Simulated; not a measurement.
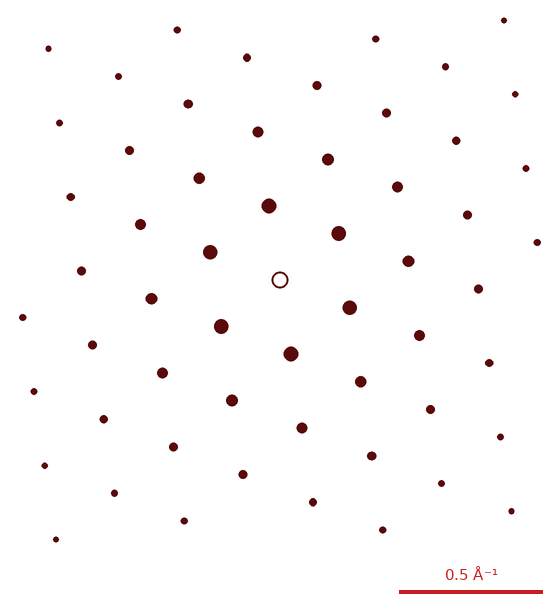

Kinematic zone-axis pattern, calculated for 200 keV electrons with B = 0.8 Å².

It belongs to C, space group C2/m (No. 12), a = 4.44 Å, b = 7.60 Å, c = 1.28 Å, β = 97.29°. Structure: the end point of a relaxation with DFT PBE, scalar-relativistic, plane waves, PAW; the starting structure was generated, so it need not be a known form of this composition.

```
C
1.0
     4.43571    0.00000    0.00000
     0.00000    7.59674    0.00000
    -0.16268    0.00000    1.27193
C
2
Cartesian
  2.1365 0.0000 0.6360
  -0.0813 3.7984 0.6360
```

**Determine the zone axis from the geometry of the pattern.**

The spots form a centred rectangular net (close to hexagonal) with both shortest vectors at d = 3.81 Å, 60.2° apart. They index as 1 -1 0 and 1 1 0, so the zone axis is [001].

**Which reflections of this zone are missing, and why?**

The lattice centring (C) removes all reflections that break h + k = 2n.

**List the strongest reflections.**

Strongest reflections with d > 1.10 Å, one of each family (|F|² from tabulated Gaussian fits of the electron scattering factors, times a small damping for the curvature of the Ewald sphere):

```
  hkl  d (Å)  I (strongest = 100)
1 1 0  3.807                  100
0 2 0  3.798                  100
2 0 0  2.200                   43
1 3 0  2.195                   42
2 2 0  1.904                   30
0 4 0  1.899                   30
```

The PBE cell relaxation behind this needed 19 min of wall time on one thread (processor not recorded). The program was a development build.
